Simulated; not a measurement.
# Two runs on Pd

System: Pd (Im-3m, 1 atom in the cell).
Method of run A: DFT r2SCAN, scalar-relativistic, plane waves, PAW, no spin polarisation.

The structure was made by a generator; it need not be a known phase. Text and figures count atoms from 1; the logs count them from 0 in places.

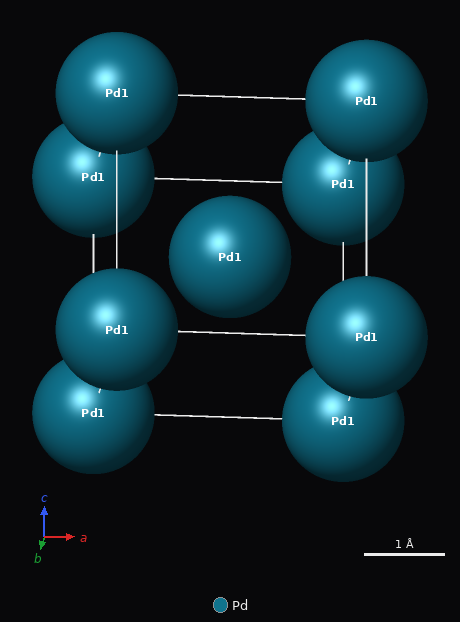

**Figure 1.** The structure as given in the input (spheres-only view of the cell 2 times as large as that of the calculation, set on its symmetry axes, seen at an oblique angle; atoms are numbered from 1 in the order of the input).

### Input file, run A
```yaml
crystal:
  lattice:
    - [-1.5698711739, 1.5698711739, 1.5698711739]
    - [1.5698711739, -1.5698711739, 1.5698711739]
    - [1.5698711739, 1.5698711739, -1.5698711739]
  atoms:
    - { symbol: Pd, position: [0.0, 0.0, 0.0] }
basis:
  ecutwfc: 600
  ecutrho_ratio: 5
kpoints:
  mp_grid: { grid: [18, 18, 18] }
hamiltonian:
  xc: r2scan
scf:
  occupations: { method: gaussian, width: 0.05 }
output:
  forces: true
  stress: true
  eigenvalues: true
```

Hardware: 2 threads of an x86-64 CPU, shared host.

### Output, shortened to warnings, some set-up lines, iterations and results (run A)
```
Basis set: ecut = 600 eV, 531 PW (Γ), exchange–correlation on 100×100×100 points (64 copies of the dense FFT grid, shifted against one another)
Symmetry: 48 space group operations
k-points: 195 of 5832
Initial density: superposition of atomic densities (neutral atoms: chi_scale 0, normalization atom), corrected by the library's trained network
[...]
SCF iter   1: F=—  HF=-6985.690160 eV  |F-HF|=—  |Δ(HF+E_count)|=         —  Δρ=2.13e-2  dr2=5.05e-2  dr2_τ=1.12e-2  ethr=1.77e-3  ⟨swp⟩=5.9  Hψ=14805  notcnv=0
SCF iter   2: F=—  HF=-6985.701239 eV  |F-HF|=—  |Δ(HF+E_count)|=   1.11e-2  Δρ=1.26e-2  dr2=1.36e-2  dr2_τ=1.97e-3  ethr=2.80e-4  ⟨swp⟩=2.8  Hψ=5655  notcnv=0  defer=15
SCF iter   3: F=—  HF=-6985.697516 eV  |F-HF|=—  |Δ(HF+E_count)|=   3.72e-3  Δρ=4.90e-3  dr2=1.21e-3  dr2_τ=8.60e-5  ethr=7.57e-5  ⟨swp⟩=2.1  Hψ=4219  notcnv=0  defer=15
SCF iter   4: F=—  HF=-6985.697427 eV  |F-HF|=—  |Δ(HF+E_count)|=   8.98e-5  Δρ=1.09e-3  dr2=1.49e-4  dr2_τ=7.01e-6  ethr=6.73e-6  ⟨swp⟩=2.0  Hψ=4103  notcnv=0  defer=15
SCF iter   5: F=—  HF=-6985.697401 eV  |F-HF|=—  |Δ(HF+E_count)|=   2.56e-5  Δρ=2.06e-4  dr2=5.43e-6  dr2_τ=1.95e-7  ethr=8.30e-7  ⟨swp⟩=2.4  Hψ=3476  notcnv=0  defer=15
SCF iter   6: F=—  HF=-6985.697399 eV  |F-HF|=—  |Δ(HF+E_count)|=   1.60e-6  Δρ=1.07e-5  dr2=7.35e-9  dr2_τ=8.47e-10  ethr=5.56e-10  ⟨swp⟩=3.7  Hψ=11281  notcnv=0
SCF iter   7: F=-6985.697399 eV  HF=-6985.697399 eV  |F-HF|=1.02e-10  |Δ(HF+E_count)|=   8.04e-9  Δρ=1.16e-6  dr2=1.58e-10  dr2_τ=1.77e-11  ethr=4.08e-11  ⟨swp⟩=2.0  Hψ=7528  …
SCF 1 converged in 7 iterations: F = -6985.697399 eV  dr2 = 1.58e-10
SCF converged after 7 iterations
Free energy (F): -6985.697399 eV
Harris-Foulkes:  -6985.697399 eV  (|F-HF|=1.02e-10)
Internal energy: -6985.695468 eV  (E = F + TS)
E sigma→0 (E₀):  -6985.696434 eV
Entropy (-TS):   -0.001931 eV (-1.931 meV/atom)
Fermi energy:    18.372057 eV
--- Per-component energies (eV) ---
  E_band       = -173.158954
  E_kinetic    = 515.083697
  E_local      = -1820.971032  (includes V_loc(G=0)·N_el)
  E_nonlocal   = 217.743278
  E_hartree    = 738.910005
  E_xc         = -159.943345
  E_vxc        = -231.900847  (∫ρ·V_xc dr)
  E_paw        = -3772.215223  (= ΣΔE_a)
  E_vpaw       = -347.983189  (= ΣTr[D̂ρ^β])
  E_aug_tail   = 0.000012  (compensation charges beyond the density's cutoff)
  E_vtau       = 17.048643  (kinetic-family band-sum trace: ∫τ·v_τ [+ j·A + Jᵃ·Aᵃ] dr)
  E_ewald      = -2703.850775
  E_core_change = -0.452087  (= ΣΔE_core)
  E_smearing   = -0.001931  (= −TS)
  E_closure    = 0.000000  (closes the sum)
  Σ components = -6985.697399   (vs F -6985.697399, Δ=0.00e0)
--- Forces (eV/Å), atoms counted from 1 ---
  atom   1  Pd    -0.00000000     0.00000000    -0.00000000
  max |Σ_I F_I| component: 7.60e-32 eV/Å
--- Stress (GPa, compression-positive) ---
       -4.918529      -0.000000      -0.000000
       -0.000000      -4.918529       0.000000
       -0.000000       0.000000      -4.918529
  P = ⅓ Tr σ = -4.9185 GPa (-49.185 kbar)
```

The input of run B differs as follows (lines with − go, lines with + come):
```diff
-    - [-1.5698711739, 1.5698711739, 1.5698711739]
-    - [1.5698711739, -1.5698711739, 1.5698711739]
-    - [1.5698711739, 1.5698711739, -1.5698711739]
+    - [-1.5525213405, 1.5525213405, 1.5525213405]
+    - [1.5525213405, -1.5525213405, 1.5525213405]
+    - [1.5525213405, 1.5525213405, -1.5525213405]
```

What does this change do to the results?

With the same functional and potentials, run B lies 7.0 meV per atom lower. The pressure goes from −4.92 to 0.66 GPa. The volume per atom goes from 15.48 to 14.97 Å³. The cell is scaled evenly with the atoms at fixed fractional positions, so −ΔP/Δ ln V estimates the bulk modulus midway between the two volumes: about 170 GPa. The number of SCF iterations is the same.

### Output, shortened to warnings, some set-up lines, iterations and results (run B)
```
Basis set: ecut = 600 eV, 531 PW (Γ), exchange–correlation on 100×100×100 points (64 copies of the dense FFT grid, shifted against one another)
Symmetry: 48 space group operations
k-points: 195 of 5832
Initial density: superposition of atomic densities (neutral atoms: chi_scale 0, normalization atom), corrected by the library's trained network
[...]
SCF iter   1: F=—  HF=-6985.698086 eV  |F-HF|=—  |Δ(HF+E_count)|=         —  Δρ=2.13e-2  dr2=4.74e-2  dr2_τ=1.17e-2  ethr=1.77e-3  ⟨swp⟩=5.9  Hψ=14854  notcnv=0
SCF iter   2: F=—  HF=-6985.707792 eV  |F-HF|=—  |Δ(HF+E_count)|=   9.71e-3  Δρ=1.22e-2  dr2=1.16e-2  dr2_τ=1.78e-3  ethr=2.63e-4  ⟨swp⟩=2.8  Hψ=5651  notcnv=0  defer=16
SCF iter   3: F=—  HF=-6985.704555 eV  |F-HF|=—  |Δ(HF+E_count)|=   3.24e-3  Δρ=4.86e-3  dr2=1.15e-3  dr2_τ=8.39e-5  ethr=6.43e-5  ⟨swp⟩=2.1  Hψ=4228  notcnv=0  defer=16
SCF iter   4: F=—  HF=-6985.704473 eV  |F-HF|=—  |Δ(HF+E_count)|=   8.21e-5  Δρ=1.12e-3  dr2=1.44e-4  dr2_τ=6.54e-6  ethr=6.39e-6  ⟨swp⟩=1.9  Hψ=3856  notcnv=0  defer=16
SCF iter   5: F=—  HF=-6985.704450 eV  |F-HF|=—  |Δ(HF+E_count)|=   2.32e-5  Δρ=1.94e-4  dr2=4.45e-6  dr2_τ=1.59e-7  ethr=8.02e-7  ⟨swp⟩=2.5  Hψ=3406  notcnv=0  defer=16
SCF iter   6: F=—  HF=-6985.704446 eV  |F-HF|=—  |Δ(HF+E_count)|=   4.06e-6  Δρ=1.01e-5  dr2=4.56e-9  dr2_τ=6.64e-10  ethr=5.56e-10  ⟨swp⟩=3.6  Hψ=11051  notcnv=0
SCF iter   7: F=-6985.704446 eV  HF=-6985.704446 eV  |F-HF|=4.46e-11  |Δ(HF+E_count)|=   9.23e-9  Δρ=1.01e-6  dr2=4.77e-11  dr2_τ=2.90e-11  ethr=2.53e-11  ⟨swp⟩=1.8  Hψ=7191  …
SCF 1 converged in 7 iterations: F = -6985.704446 eV  dr2 = 4.77e-11
SCF converged after 7 iterations
Free energy (F): -6985.704446 eV
Harris-Foulkes:  -6985.704446 eV  (|F-HF|=4.46e-11)
Internal energy: -6985.702582 eV  (E = F + TS)
E sigma→0 (E₀):  -6985.703514 eV
Entropy (-TS):   -0.001863 eV (-1.863 meV/atom)
Fermi energy:    19.226691 eV
--- Per-component energies (eV) ---
  E_band       = -159.926288
  E_kinetic    = 515.807941
  E_local      = -1774.216241  (includes V_loc(G=0)·N_el)
  E_nonlocal   = 217.655993
  E_hartree    = 722.097384
  E_xc         = -160.303006
  E_vxc        = -232.440777  (∫ρ·V_xc dr)
  E_paw        = -3772.225562  (= ΣΔE_a)
  E_vpaw       = -348.002536  (= ΣTr[D̂ρ^β])
  E_aug_tail   = 0.000012  (compensation charges beyond the density's cutoff)
  E_vtau       = 17.074700  (kinetic-family band-sum trace: ∫τ·v_τ [+ j·A + Jᵃ·Aᵃ] dr)
  E_ewald      = -2734.067017
  E_core_change = -0.452087  (= ΣΔE_core)
  E_smearing   = -0.001863  (= −TS)
  E_closure    = 0.000000  (closes the sum)
  Σ components = -6985.704446   (vs F -6985.704446, Δ=0.00e0)
--- Forces (eV/Å), atoms counted from 1 ---
  atom   1  Pd    -0.00000000     0.00000000     0.00000000
  max |Σ_I F_I| component: 1.15e-31 eV/Å
--- Stress (GPa, compression-positive) ---
        0.664046      -0.000000       0.000000
       -0.000000       0.664046      -0.000000
       -0.000000       0.000000       0.664046
  P = ⅓ Tr σ = 0.6640 GPa (6.640 kbar)
```

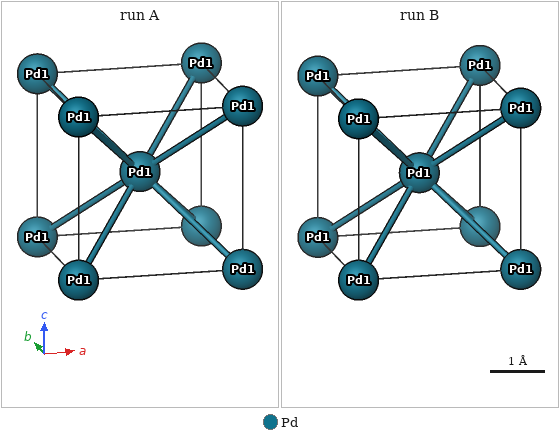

**Figure 2.** The two input geometries at one scale (ball-and-stick view of the cell 2 times as large as that of the calculation, set on its symmetry axes, seen slightly off an axis). No atom moves by more than 0.005 Å relative to the cell. The volume changes by −3.3 %, with a = b = c 3.140 → 3.105 Å (−1.1 %). Among the contacts that change: Pd1–Pd1 2.719 → 2.689 Å.

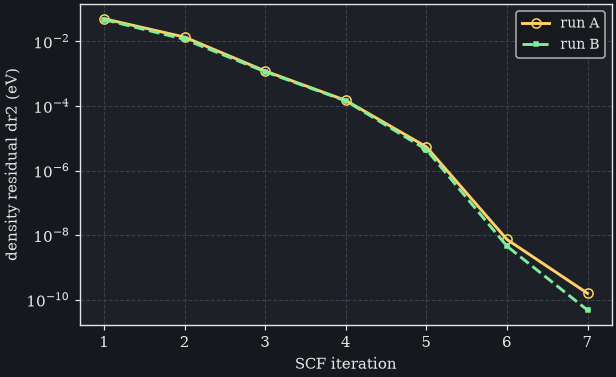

**Figure 3.** Convergence of the two runs: density residual dr2 against the SCF iteration. Run A takes 7 iterations in all, and run B takes 7.

### The two runs side by side

| quantity | run A | run B |
| --- | --- | --- |
| outcome | converged | converged |
| free energy per atom (eV) | −6985.6974 | −6985.7044 |
| energy per atom, smearing taken to zero (eV) | −6985.6964 | −6985.7035 |
| gap on the mesh (eV) | 0.00 | 0.00 |
| pressure (GPa) | −4.92 | 0.66 |
| volume per atom (Å³) | 15.48 | 14.97 |
| largest force (eV/Å) | 0.000 | 0.000 |
| SCF iterations | 7 | 7 |
| irreducible k-points | 195 | 195 |
| plane waves at Γ | 531 | 531 |
| wall time (shared host) | 1.9 s | 1.8 s |
